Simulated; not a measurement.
System: Mo, space group Fd-3m (No. 227).

Structure:
```
Mo
1.0
     0.00000    2.80634    2.80634
     2.80634    0.00000    2.80634
     2.80634    2.80634    0.00000
Mo
2
Direct
  0.12500 0.12500 0.12500
  0.87500 0.87500 0.87500
```

Input of one of the runs behind the figure:
```
crystal:
  lattice:
    - [0.0, 2.7684125314, 2.7684125314]
    - [2.7684125314, 0.0, 2.7684125314]
    - [2.7684125314, 2.7684125314, 0.0]
  atoms:
    - { symbol: Mo, position: [0.125, 0.125, 0.125] }
    - { symbol: Mo, position: [0.875, 0.875, 0.875] }
hamiltonian:
  xc: pbesol
  pseudopotentials:
    kind: paw
    paw:
      Mo: "pseudopotentials/Mo.paw"
basis:
  ecutwfc: 420
  fft_grid_basis: typed
kpoints:
  mp_grid: { grid: [11, 11, 11], shift: [0, 0, 0] }
magnetization:
  spin_polarized: false
scf:
  occupations: { method: fermi_dirac, width: 0.1 }
  lower_state_search: "off"
output:
  stress: true
```

Computed with an electronic-structure code: plane-wave DFT, scalar-relativistic PAW made under PBE with cores redone for the functional, no dispersion; the given relaxed cell is scaled uniformly, energy at zero smearing counts from the unscaled cell, pressure at the given Fermi-Dirac smearing is positive in compression. Level: PBEsol, no spin polarisation.

```csv
setting,value
wave cutoff,420 eV
smearing width,0.1 eV
k mesh,11×11×11
```

V(given) is 22.10 Å³/atom.

What does the calculation give for the energy change per atom against V/V(given)? The V/V(given) takes the values 0.88, 0.92, 0.96, 1.00, 1.04, 1.08, 1.12.

A third-order Birch–Murnaghan fit gives V0 = 22.06 Å³/atom, B0 = 118 GPa and B′ = 4.2. The energy change per atom is 141 meV at V/V(given) 0.88 and 99 meV at 1.12; the lowest computed point is at V/V(given) 1.00 (0 meV), in a single well.

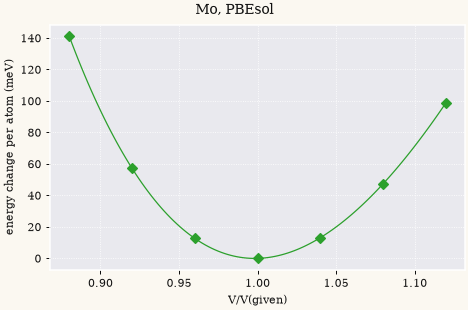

Timing: 7 timed runs behind this (PBEsol equation of state; inputs of 2 atoms) needed 0.59 to 0.86 s of wall time each (median 0.66 s), on 2 threads of Intel Xeon 6975P-C (Granite Rapids). The hosts were shared, so the times are rough. The program was a development build.
